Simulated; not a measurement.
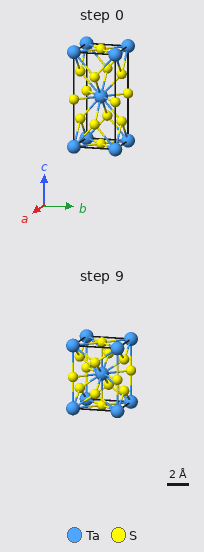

The structure of crystalline TaS$_{3}$ (built on the TiAl3 (D0_22)_139 type) (coarse preliminary run) before (top) and after (bottom) a relaxation, at one scale.

The picture is a ball-and-stick view of the conventional cell (2 times the calculation's cell), seen slightly off an axis. Lengths and directions refer to the drawn axes.

Case: TiAl3 (D0_22) type (I4/mmm, No. 139).

These are results of DFT PBE, scalar-relativistic, plane waves, PAW, not measurements. Settings: plane-wave cutoff 420 eV; k-point mesh 6 × 6 × 6; occupations gaussian; smearing width 0.1 eV; no spin polarisation; cell and atoms relaxed; force threshold 0.04 eV/Å; at most 70 steps.

**What changed between the two?**

No atom moves by more than 0.005 Å relative to the cell. Cell: a = b 4.156 → 4.450 Å (+7.1 %), c 9.283 → 6.163 Å (−33.6 %). Volume −23.8 %. Some distances before and after: S–Ta 4.641 → 3.082 Å, S–S 3.115 → 2.707 Å, S–Ta 3.115 → 2.707 Å, S–Ta 2.938 → 3.147 Å. New near contacts form: S–Ta (4.64 → 3.08 Å). Bond angles that change, for instance: Ta–S–Ta 83.7° → 110.6°, Ta–S–Ta 123.7° → 108.9°. The space group stays I4/mmm (No. 139). After 8 accepted moves (9 points after the start) the energy has fallen by 2.174 eV per cell of the calculation. All forces vanish by symmetry, so only the cell relaxes. Pressure: −18.91 GPa at the start and 0.00 GPa at the end. The SCF was repeated once at an unchanged geometry on a basis and grid sized afresh for the cell, which shifted the energy by 0.6 meV per cell of the calculation at most. The run took 30 s on 1 thread of Arm Neoverse V2 (shared host), peak memory 0.37 GiB.
